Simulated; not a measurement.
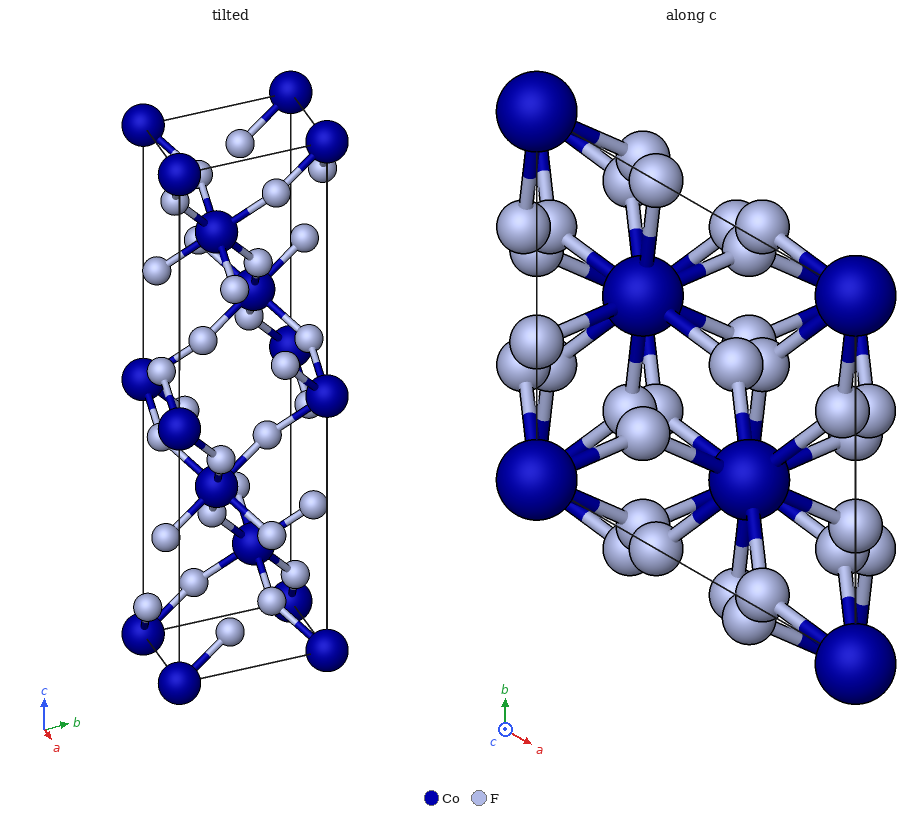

We look at a ball-and-stick model of the crystal slightly off an axis and along the c axis. The frame is the conventional unit cell; atoms at its boundary are shown with their periodic copies. Cell: a = 4.92 Å, b = 4.92 Å, c = 13.29 Å, α = 90.00°, β = 90.00°, γ = 120.00°.

The picture shows a generated cell, made by putting these elements into a known structure type (the compound may or may not exist in this form); the geometry isn't optimised. It was run through an electronic-structure code as a DFT input.

State composition, symmetry and coordination.

The stoichiometry is CoF3. Symmetry: R-3c (No. 167), rhombohedral (trigonal R) lattice. One cell contains 6 Co, 18 F, 24 atoms in all. Co is surrounded by six F in an octahedral arrangement at about 1.9 Å. About every F there are two Co in a bent arrangement at about 1.9 Å. The bonds build a three-dimensional framework.

The calculation used an electronic-structure code, DFT, PAW plane waves, r2SCAN, with an energy cutoff of 500 eV, k-points about 0.26 Å⁻¹ apart, cold smearing of 0.013 eV, no spin polarisation (a spin-restricted run, not always the ground state).

Metal or not?

A semiconductor at this level, with a gap of 1.19 eV on the k-mesh.

Give the Bader charge of each element.

Co +1.79 e; F -0.60 e.

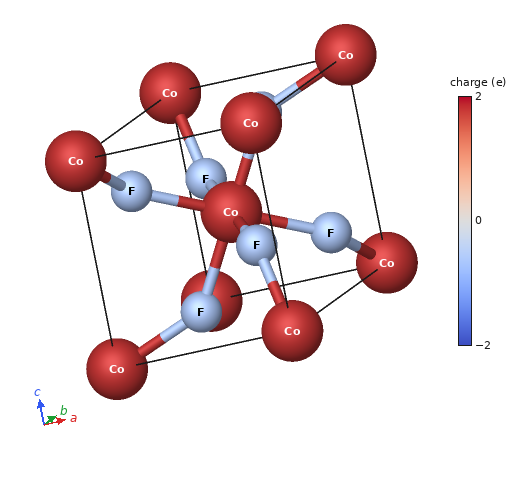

The atoms coloured by those charges. The run's cell of 8 atoms is drawn, so axes and origin can differ from the first picture.

Has the structure come to rest?

No. The largest force is 0.34 eV/Å, on F. The pressure is -13.8 GPa, so the cell would contract.

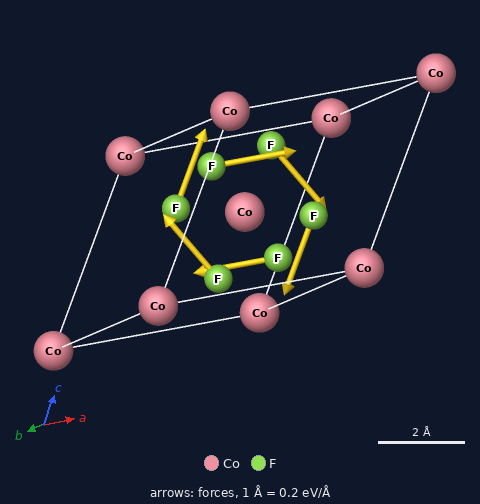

The forces as arrows. The run's cell of 8 atoms is drawn, so axes and origin can differ from the first picture.

The run behind this (8 atoms in its input) needed 95 s of wall time on one thread (processor not recorded). The program was a development build.
